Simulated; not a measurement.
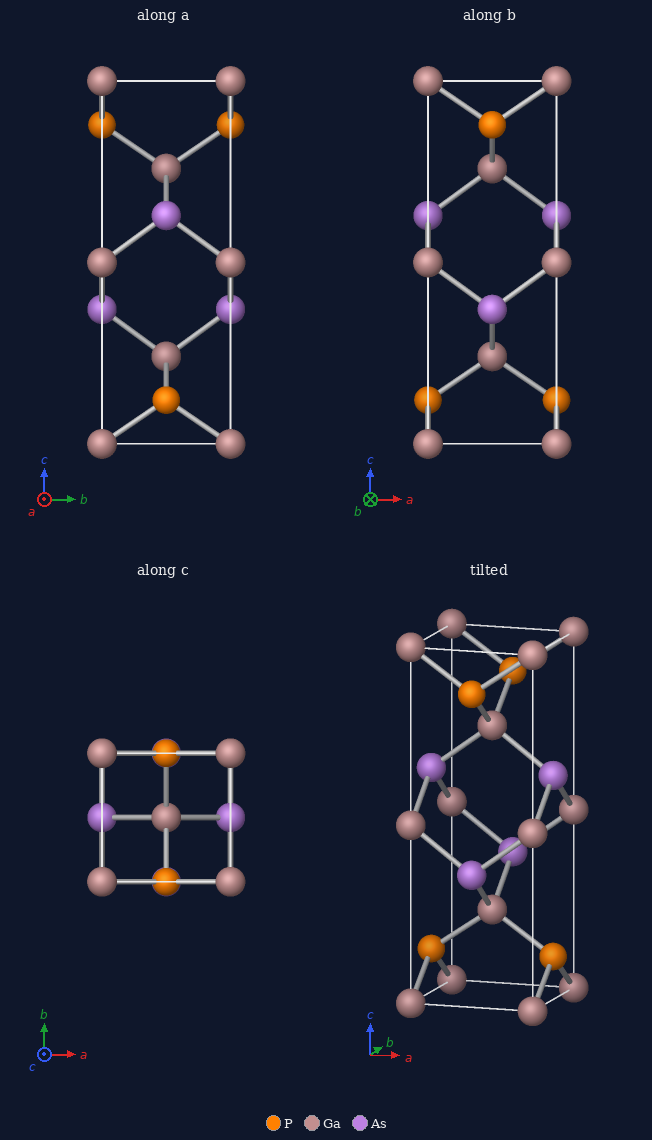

Crystal structure, ball-and-stick style, seen along the a axis, along the b axis, along the c axis and slightly off an axis. The edges of the conventional unit cell are marked.

Lattice parameters: a = 3.932 Å, b = 3.932 Å, c = 11.104 Å, α = 90.00°, β = 90.00°, γ = 90.00°.

Write down what is shown as a table of Wyckoff sites, with free fractional coordinates to two decimals.

Answer. Space group P-4m2 (No. 115).
```tsv
atom	site	x	y	z
P	2g	0.00	0.50	0.12
Ga	1a	0.00	0.00	0.00
Ga	2f	0.50	0.50	0.76
As	2g	0.00	0.50	0.63
Ga	1d	0.00	0.00	0.50
```

The structure comes from a structure type filled with these elements by a generator (whether the compound takes this form wasn't checked). Earlier steps of the study may have refined or changed the cell and positions. It was run through an electronic-structure code as a DFT input.

Run time: the run behind this (8 atoms in its input) took 50 s of wall time on 4 threads of Arm Neoverse V2, with a peak memory of 2 GiB. The host was shared, so the time is rough. The program was a development build.
